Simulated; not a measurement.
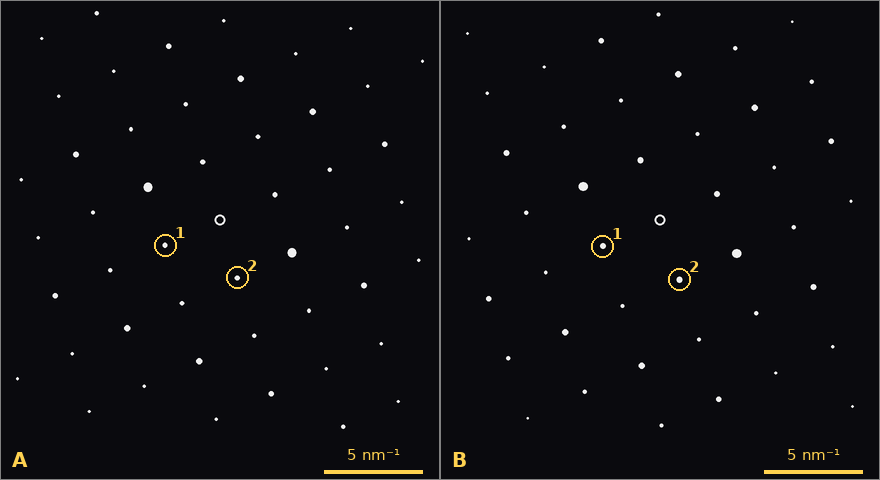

Kinematic electron diffraction patterns (200 kV, B = 0.5 Å², same scale) along [100] of the run's own cell, for the start and the end of one relaxation of ZrSi2 with the program, DFT PBE, scalar-relativistic, plane waves, PAW. k mesh 14×14×14. The start is a generated model structure, and the relaxation ends in the nearest stationary point of its symmetry, not necessarily the ground state. Spot 1 is 0 -1 1 and spot 2 is 0 -1 0 in both.

Start structure:

```
CELL_PARAMETERS angstrom
-1.73859 1.73859 4.25528
1.73859 -1.73859 4.25528
1.73859 1.73859 -4.25528
ATOMIC_POSITIONS crystal
Zr 0.00000 0.00000 0.00000
Si 0.33530 0.33530 0.00000
Si 0.66470 0.66470 0.00000
```

### Which pattern belongs to the start structure, and which to the relaxed one?

A is the start: its cell gives d(1) = 3.219 Å, d(2) = 3.219 Å and an angle of 81.8°. B is the relaxed structure, with d(1) = 3.095 Å (-3.9 %), d(2) = 3.095 Å (-3.9 %) and 83.5°.

### Name reflections whose intensity changes strongly on relaxation.

0 1 0 goes from 9.1 to 17 % of the strongest spot.

### Summarise the relaxation behind the change.

The volume changed by -3.7 % to 16.52 Å³ an atom; with the mean shift removed, the atoms moved by up to 0.23 Å relative to the cell; the space group stayed I4/mmm (No. 139); the free energy fell by 100 meV an atom. Relaxed cell: a = 5.141 Å, b = 5.141 Å, c = 5.141 Å, α = 142.70°, β = 142.70°, γ = 53.77°.

Timing: the PBE cell relaxation behind this (3 atoms in its input) needed 61 s of wall time on 2 threads of Arm Neoverse V1, with a peak memory of 0.49 GiB. Command: `dft run input.yaml --threads 2 --pin off --max-ram 2662MiB --backend cpu --events-out ev --progress --plain --runs-dir out`. The host was shared, so the time is rough. The program was a development build.
